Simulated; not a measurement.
# Two runs on Sc

System: Sc (Fd-3m, 2 atoms in the cell).
Method of run 1: DFT, r2SCAN, plane waves (500 eV) with PAW, scalar-relativistic, spin-polarised.

Text and figures count atoms from 1; the logs count them from 0 in places.

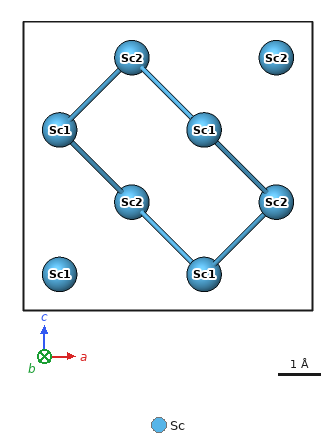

Figure 1. The structure (ball-and-stick view of the cell 4 times as large as that of the calculation, set on its symmetry axes, along the b axis; atoms are numbered from 1 in the order of the input). Near neighbours in the crystal (not all of them lie inside the picture): Sc has 4 Sc at 3.05 Å.

**Input, run 1**
```yaml
crystal:
  lattice:
    - [0.0, 3.5189008446, 3.5189008446]
    - [3.5189008446, 0.0, 3.5189008446]
    - [3.5189008446, 3.5189008446, 0.0]
  atoms:
    - { symbol: Sc, position: [0.125, 0.125, 0.125], spin: 1.224 }
    - { symbol: Sc, position: [0.875, 0.875, 0.875], spin: 1.224 }
hamiltonian:
  xc: r2scan
  pseudopotentials:
    kind: paw
    paw:
      Sc: "pseudopotentials/Sc.paw"
basis:
  ecutwfc: 500
  fft_grid_basis: typed
kpoints:
  mp_grid: { grid: [13, 13, 13], shift: [0, 0, 0] }
magnetization:
  spin_polarized: true
scf:
  occupations: { method: fermi_dirac, width: 0.05 }
```

Hardware: 2 threads of an Arm (aarch64) CPU, shared host.

**Output, shortened to warnings, some set-up lines, iterations and results (run 1)**
```
Warning: where an SCF of this run starts from atoms to list the orders of its open shells, Sc (sites 0, 1, from 0) starts with 1.00 μB on its 3d shell, in the place of the 1.22 μB that the deck gives it: its open shells can hold no more by Hund's first rule. To start from spheres of the given moment, type scf.initial_density.shell_occupations: []
Basis set: ecut = 500 eV, 2229 PW (Γ), exchange–correlation on 160×160×160 points (64 copies of the dense FFT grid, shifted against one another)
Symmetry: 48 space group operations
k-points: 84 of 2197
Initial density: superposition of atomic densities (chi_scale 0.1, normalization cell)
[...]
SCF iter   1: F=—  HF=-4276.608526 eV  |F-HF|=—  |Δ(HF+E_count)|=         —  Δρ=1.21e-2 (↑1.21e-2 ↓4.51e-3)  dr2=1.04e-1  dr2_τ=1.99e-3  dr2_m=4.49e-2  M=2.192 μB ∫|m|=2.192 …
SCF iter   2: F=—  HF=-4276.753791 eV  |F-HF|=—  |Δ(HF+E_count)|=         —  Δρ=4.92e-3 (↑4.92e-3 ↓4.10e-3)  dr2=2.29e-2  dr2_τ=7.08e-4  dr2_m=8.47e-3  M=2.471 μB ∫|m|=2.471 …
SCF iter   3: F=—  HF=-4276.862420 eV  |F-HF|=—  |Δ(HF+E_count)|=   1.09e-1  Δρ=8.23e-3 (↑8.23e-3 ↓4.22e-3)  dr2=3.92e-2  dr2_τ=1.43e-3  dr2_m=2.01e-2  M=2.867 μB ∫|m|=2.867 …
SCF iter   4: F=—  HF=-4277.086941 eV  |F-HF|=—  |Δ(HF+E_count)|=   2.25e-1  Δρ=1.27e-2 (↑1.27e-2 ↓4.19e-3)  dr2=2.06e-1  dr2_τ=2.37e-3  dr2_m=2.69e-2  M=3.441 μB ∫|m|=3.441 …
SCF iter   5: F=—  HF=-4277.162707 eV  |F-HF|=—  |Δ(HF+E_count)|=   7.58e-2  Δρ=9.27e-3 (↑9.27e-3 ↓5.34e-3)  dr2=2.04e-1  dr2_τ=9.71e-4  dr2_m=3.91e-3  M=3.580 μB ∫|m|=3.580 …
[... 9 lines ...]
SCF iter  15: F=—  HF=-4277.250435 eV  |F-HF|=—  |Δ(HF+E_count)|=   4.01e-8  Δρ=8.73e-6 (↑8.73e-6 ↓7.40e-6)  dr2=6.78e-8  dr2_τ=3.51e-9  dr2_m=1.71e-8  M=3.669 μB ∫|m|=3.678 …
SCF iter  16: F=—  HF=-4277.250436 eV  |F-HF|=—  |Δ(HF+E_count)|=   1.04e-6  Δρ=3.39e-6 (↑3.39e-6 ↓2.61e-6)  dr2=1.27e-8  dr2_τ=4.33e-10  dr2_m=3.62e-9  M=3.668 μB ∫|m|=3.677 …
SCF iter  17: F=—  HF=-4277.250436 eV  |F-HF|=—  |Δ(HF+E_count)|=   1.13e-7  Δρ=1.82e-6 (↑1.82e-6 ↓1.51e-6)  dr2=3.57e-9  dr2_τ=9.58e-11  dr2_m=6.32e-10  M=3.667 μB …
SCF iter  18: F=-4277.250436 eV  HF=-4277.250436 eV  |F-HF|=2.46e-9  |Δ(HF+E_count)|=   1.63e-8  Δρ=4.59e-7 (↑4.59e-7 ↓4.36e-7)  dr2=2.04e-10  dr2_τ=7.10e-12  dr2_m=6.94e-11  …
SCF 1 converged in 18 iterations: F = -4277.250436 eV  dr2 = 2.04e-10
at 1 of the mixer's solves, the last at iteration 3, it left a direction of its history that read negative out of its fit and stepped the other way along it
this state was not tested for a lower state beside it, because the mixer in use, unlike msr1, does not test its closes by its own steps (another_mixer; see scf.mixing.algorithm and scf.lower_state_search)
SCF converged after 18 iterations
Magnetization: 3.6668 μB (12.8334 up, 9.1666 down)
Absolute magnetization: 3.6763 μB (∫|ρ↑−ρ↓|, with the PAW one-centre terms)
Spin contamination: 0.0452 ħ² per cell (⟨S²⟩ above its minimum at these occupations)
Per-site moments (μB) at R_I (Å): [(1.2267075489782415, 1.2570762289891233), (1.2267075489782417, 1.2570762289891233)]
Free energy (F): -4277.250436 eV
Harris-Foulkes:  -4277.250436 eV  (|F-HF|=2.46e-9)
Internal energy: -4277.212488 eV  (E = F + TS)
E sigma→0 (E₀):  -4277.231462 eV
Entropy (-TS):   -0.037949 eV (-18.974 meV/atom)
Fermi energy:    3.986523 eV
--- Per-component energies (eV) ---
  E_band       = -474.287471
  E_kinetic    = 521.289135
  E_local      = -2356.380379  (includes V_loc(G=0)·N_el)
  E_nonlocal   = 171.538012
  E_hartree    = 848.989665
  E_xc         = -197.452471
  E_vxc        = -280.799752  (∫ρ·V_xc dr)
  E_paw        = -1931.103349  (= ΣΔE_a)
  E_vpaw       = -247.836320  (= ΣTr[D̂ρ^β])
  E_aug_tail   = 0.000010  (compensation charges beyond the density's cutoff)
  E_vtau       = 19.922988  (kinetic-family band-sum trace: ∫τ·v_τ [+ j·A + Jᵃ·Aᵃ] dr)
  E_ewald      = -1333.616127
  E_core_change = -0.476984  (= ΣΔE_core)
  E_smearing   = -0.037949  (= −TS)
  E_closure    = 0.000000  (closes the sum)
  Σ components = -4277.250436   (vs F -4277.250436, Δ=0.00e0)
```

The input of run 2 differs as follows (lines with − go, lines with + come):
```diff
-    - { symbol: Sc, position: [0.125, 0.125, 0.125], spin: 1.224 }
-    - { symbol: Sc, position: [0.875, 0.875, 0.875], spin: 1.224 }
+    - { symbol: Sc, position: [0.125, 0.125, 0.125], spin: 1.227 }
+    - { symbol: Sc, position: [0.875, 0.875, 0.875], spin: 1.227 }
+output:
+  stress: true
```

How does run 2 compare with run 1?

The energy is the same within 0.01 meV per atom. The number of SCF iterations is the same.

**Output, shortened to warnings, some set-up lines, iterations and results (run 2)**
```
Warning: where an SCF of this run starts from atoms to list the orders of its open shells, Sc (sites 0, 1, from 0) starts with 1.00 μB on its 3d shell, in the place of the 1.23 μB that the deck gives it: its open shells can hold no more by Hund's first rule. To start from spheres of the given moment, type scf.initial_density.shell_occupations: []
Basis set: ecut = 500 eV, 2229 PW (Γ), exchange–correlation on 160×160×160 points (64 copies of the dense FFT grid, shifted against one another)
Symmetry: 48 space group operations
k-points: 84 of 2197
Initial density: superposition of atomic densities (chi_scale 0.1, normalization cell)
[...]
SCF iter   1: F=—  HF=-4276.608526 eV  |F-HF|=—  |Δ(HF+E_count)|=         —  Δρ=1.21e-2 (↑1.21e-2 ↓4.51e-3)  dr2=1.04e-1  dr2_τ=1.99e-3  dr2_m=4.49e-2  M=2.192 μB ∫|m|=2.192 …
SCF iter   2: F=—  HF=-4276.753791 eV  |F-HF|=—  |Δ(HF+E_count)|=         —  Δρ=4.92e-3 (↑4.92e-3 ↓4.10e-3)  dr2=2.29e-2  dr2_τ=7.08e-4  dr2_m=8.47e-3  M=2.471 μB ∫|m|=2.471 …
SCF iter   3: F=—  HF=-4276.862420 eV  |F-HF|=—  |Δ(HF+E_count)|=   1.09e-1  Δρ=8.23e-3 (↑8.23e-3 ↓4.22e-3)  dr2=3.92e-2  dr2_τ=1.43e-3  dr2_m=2.01e-2  M=2.867 μB ∫|m|=2.867 …
SCF iter   4: F=—  HF=-4277.086941 eV  |F-HF|=—  |Δ(HF+E_count)|=   2.25e-1  Δρ=1.27e-2 (↑1.27e-2 ↓4.19e-3)  dr2=2.06e-1  dr2_τ=2.37e-3  dr2_m=2.69e-2  M=3.441 μB ∫|m|=3.441 …
SCF iter   5: F=—  HF=-4277.162707 eV  |F-HF|=—  |Δ(HF+E_count)|=   7.58e-2  Δρ=9.27e-3 (↑9.27e-3 ↓5.34e-3)  dr2=2.04e-1  dr2_τ=9.71e-4  dr2_m=3.91e-3  M=3.580 μB ∫|m|=3.580 …
[... 9 lines ...]
SCF iter  15: F=—  HF=-4277.250435 eV  |F-HF|=—  |Δ(HF+E_count)|=   4.01e-8  Δρ=8.73e-6 (↑8.73e-6 ↓7.40e-6)  dr2=6.78e-8  dr2_τ=3.51e-9  dr2_m=1.71e-8  M=3.669 μB ∫|m|=3.678 …
SCF iter  16: F=—  HF=-4277.250436 eV  |F-HF|=—  |Δ(HF+E_count)|=   1.04e-6  Δρ=3.39e-6 (↑3.39e-6 ↓2.61e-6)  dr2=1.27e-8  dr2_τ=4.33e-10  dr2_m=3.62e-9  M=3.668 μB ∫|m|=3.677 …
SCF iter  17: F=—  HF=-4277.250436 eV  |F-HF|=—  |Δ(HF+E_count)|=   1.13e-7  Δρ=1.82e-6 (↑1.82e-6 ↓1.51e-6)  dr2=3.57e-9  dr2_τ=9.58e-11  dr2_m=6.32e-10  M=3.667 μB …
SCF iter  18: F=-4277.250436 eV  HF=-4277.250436 eV  |F-HF|=2.46e-9  |Δ(HF+E_count)|=   1.63e-8  Δρ=4.59e-7 (↑4.59e-7 ↓4.36e-7)  dr2=2.04e-10  dr2_τ=7.10e-12  dr2_m=6.94e-11  …
SCF 1 converged in 18 iterations: F = -4277.250436 eV  dr2 = 2.04e-10
at 1 of the mixer's solves, the last at iteration 3, it left a direction of its history that read negative out of its fit and stepped the other way along it
this state was not tested for a lower state beside it, because the mixer in use, unlike msr1, does not test its closes by its own steps (another_mixer; see scf.mixing.algorithm and scf.lower_state_search)
SCF converged after 18 iterations
Magnetization: 3.6668 μB (12.8334 up, 9.1666 down)
Absolute magnetization: 3.6763 μB (∫|ρ↑−ρ↓|, with the PAW one-centre terms)
Spin contamination: 0.0452 ħ² per cell (⟨S²⟩ above its minimum at these occupations)
Per-site moments (μB) at R_I (Å): [(1.2267075489782415, 1.2570762289891233), (1.2267075489782417, 1.2570762289891233)]
Free energy (F): -4277.250436 eV
Harris-Foulkes:  -4277.250436 eV  (|F-HF|=2.46e-9)
Internal energy: -4277.212488 eV  (E = F + TS)
E sigma→0 (E₀):  -4277.231462 eV
Entropy (-TS):   -0.037949 eV (-18.974 meV/atom)
Fermi energy:    3.986523 eV
--- Per-component energies (eV) ---
  E_band       = -474.287471
  E_kinetic    = 521.289135
  E_local      = -2356.380379  (includes V_loc(G=0)·N_el)
  E_nonlocal   = 171.538012
  E_hartree    = 848.989665
  E_xc         = -197.452471
  E_vxc        = -280.799752  (∫ρ·V_xc dr)
  E_paw        = -1931.103349  (= ΣΔE_a)
  E_vpaw       = -247.836320  (= ΣTr[D̂ρ^β])
  E_aug_tail   = 0.000010  (compensation charges beyond the density's cutoff)
  E_vtau       = 19.922988  (kinetic-family band-sum trace: ∫τ·v_τ [+ j·A + Jᵃ·Aᵃ] dr)
  E_ewald      = -1333.616127
  E_core_change = -0.476984  (= ΣΔE_core)
  E_smearing   = -0.037949  (= −TS)
  E_closure    = 0.000000  (closes the sum)
  Σ components = -4277.250436   (vs F -4277.250436, Δ=0.00e0)
--- Stress (GPa, compression-positive) ---
        0.012729       0.000000      -0.000000
        0.000000       0.012729       0.000000
       -0.000000      -0.000000       0.012729
  P = ⅓ Tr σ = 0.0127 GPa (0.127 kbar)
```

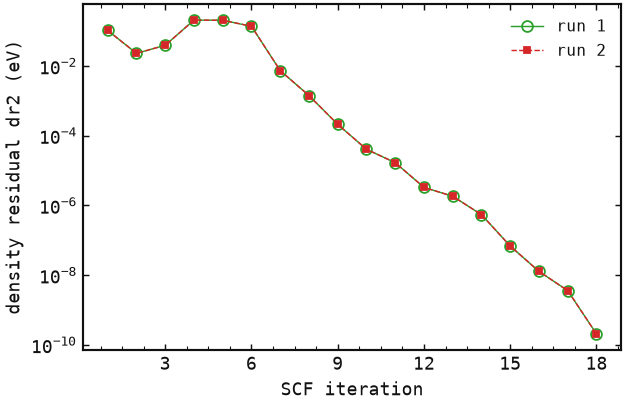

Figure 2. Convergence of the two runs: density residual dr2 against the SCF iteration. Run 1 takes 18 iterations in all, and run 2 takes 18.

**The two runs side by side**

```csv
quantity,run 1,run 2
outcome,converged,converged
free energy per atom (eV),−2138.6252,−2138.6252
"energy per atom, smearing taken to zero (eV)",−2138.6157,−2138.6157
net moment of the cell (μB),3.67,3.67
absolute moment of the cell (μB),3.68,3.68
SCF iterations,18,18
irreducible k-points,84,84
plane waves at Γ,2229,2229
pressure (GPa),–,0.01
wall time (shared host),29 s,32 s
```

For both runs: Warnings: no lower state was ruled out.
